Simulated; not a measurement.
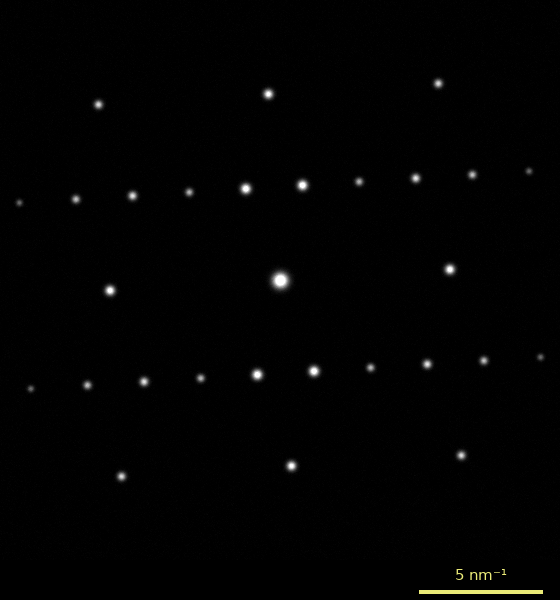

Simulated selected-area electron diffraction pattern (120 kV, kinematic approximation, thin crystal, B = 0.5 Å² for all atoms).

Phase: Hf, space group P6/mmm (No. 191), a = 4.99 Å, c = 3.10 Å (hexagonal axes). Structure: coordinates from a relaxation with DFT, PBE, plane waves (420 eV) with PAW, scalar-relativistic; the starting structure was generated, so it need not be a known form of this composition.

| atom | site | symmetry | x | y | z |
| --- | --- | --- | --- | --- | --- |
| Hf | 1a | 6/mmm | 0.0000 | 0.0000 | 0.0000 |
| Hf | 2d | -6m2 | 0.3333 | 0.6667 | 0.5000 |

**Which low-index zone axis gives this pattern?**

The spots form a centred rectangular net whose two shortest vectors correspond to d = 4.33 Å and 2.52 Å, 73.1° apart. They index as 0 1 0 (itself too weak to see) and 1 0 -1, so the zone axis is ±[101] (or an equivalent direction of <101>).

**Which reflections of this zone are missing, and why?**

Reflections such as 0 1 0, 0 2 0, 2 -2 -2 are allowed by the space group alone, but for these atoms absent or too weak to see.

**List the strongest reflections.**

Strongest reflections with d > 0.94 Å, one of each family (|F|² from tabulated Gaussian fits of the electron scattering factors, times a small damping for the curvature of the Ewald sphere):

```tsv
hkl	d (Å)	I (strongest = 100)
1 0 -1	2.521	100
0 3 0	1.442	80
2 -1 -2	1.317	66
1 2 -1	1.446	36
2 2 -2	0.973	30
1 3 -1	1.119	20
```

Time and hardware: the PBE relaxation behind this (3 atoms in its input) took 57 s of wall time on one thread (processor not recorded). The program was a development build.
